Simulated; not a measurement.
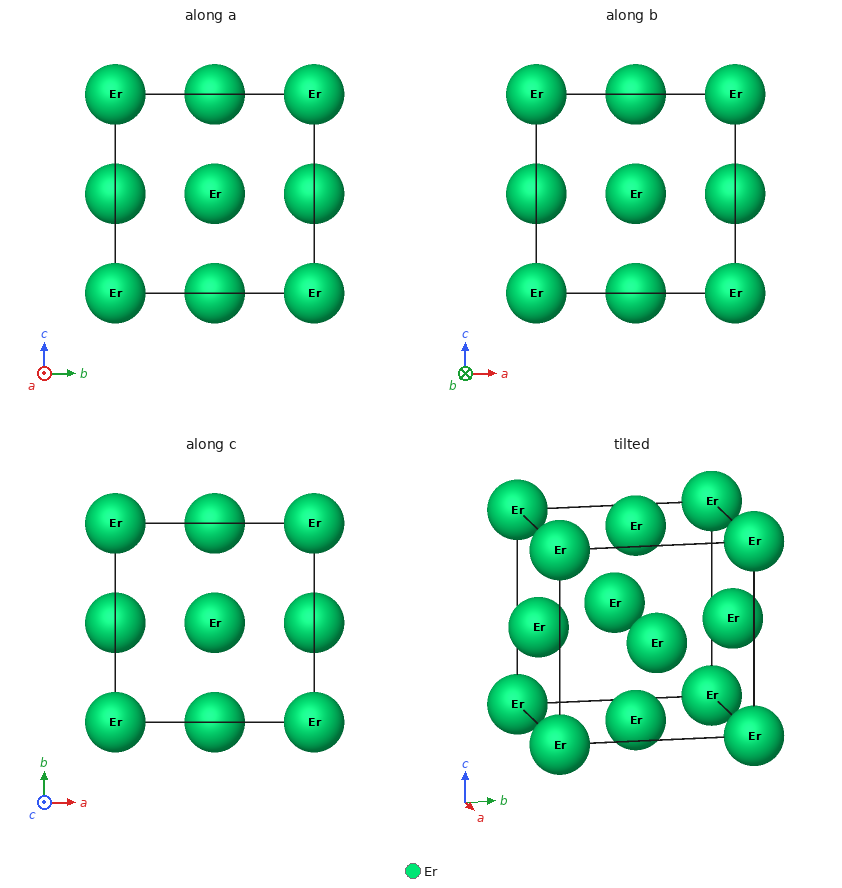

Spheres-only drawing of the structure, looking along the a axis, along the b axis, along the c axis and slightly off an axis. Atoms at the boundary of the conventional unit cell (the box) are drawn once for each face, edge or corner they touch.

Lattice parameters: a = 5.119 Å, b = 5.119 Å, c = 5.119 Å, α = 90.00°, β = 90.00°, γ = 90.00°. Put a along x and b in the xy plane.

### Write the structure as a POSCAR file.

```
Er
1.0
     5.119    0.000    0.000
     0.000    5.119    0.000
     0.000    0.000    5.119
Er
4
Direct
  0.0000 0.0000 0.0000
  0.0000 0.5000 0.5000
  0.5000 0.0000 0.5000
  0.5000 0.5000 0.0000
```

The initial geometry was a structure type filled with this element by a generator (whether the element takes this form wasn't checked). Earlier steps of the study may have refined or changed the cell and positions. It went into a calculation with the program.

Timing: the PBE single point with spin-orbit coupling behind this took 88 s of wall time on 4 threads (processor not recorded). The program was a development build.
